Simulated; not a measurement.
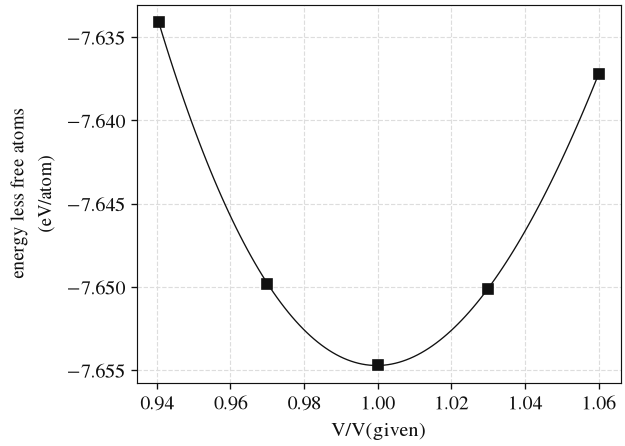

The figure shows the energy less free atoms against V/V(given).

Computed with an electronic-structure code: periodic Kohn-Sham DFT of a crystal at fixed atoms, scaled to the stated factor times the given cell; pressure positive in compression, energy less spherical unpolarised free atoms. Level: PBE.

For which of these solids was it computed?
A. ZrC, Fm-3m (No. 225), 13.0 Å³/atom
B. Nb, Fd-3m (No. 227), 25.8 Å³/atom
C. Sr, Fd-3m (No. 227), 111.2 Å³/atom

Answer. B, Nb: energy less free atoms from −7.6547 eV/atom to −7.6341 eV/atom, V0 25.83 Å³/atom, B0 65.9 GPa. The others give: ZrC, energy less free atoms from −9.1253 eV/atom to −9.0894 eV/atom, V0 13.05 Å³/atom, B0 222 GPa; Sr, energy less free atoms from −0.6750 eV/atom to −0.6733 eV/atom, V0 111.5 Å³/atom, B0 2.69 GPa.

Timing: 15 timed runs behind this (inputs of 2 atoms) took 12 to 28 s of wall time each (median 18 s), on one thread (processor not recorded). The program was a development build.
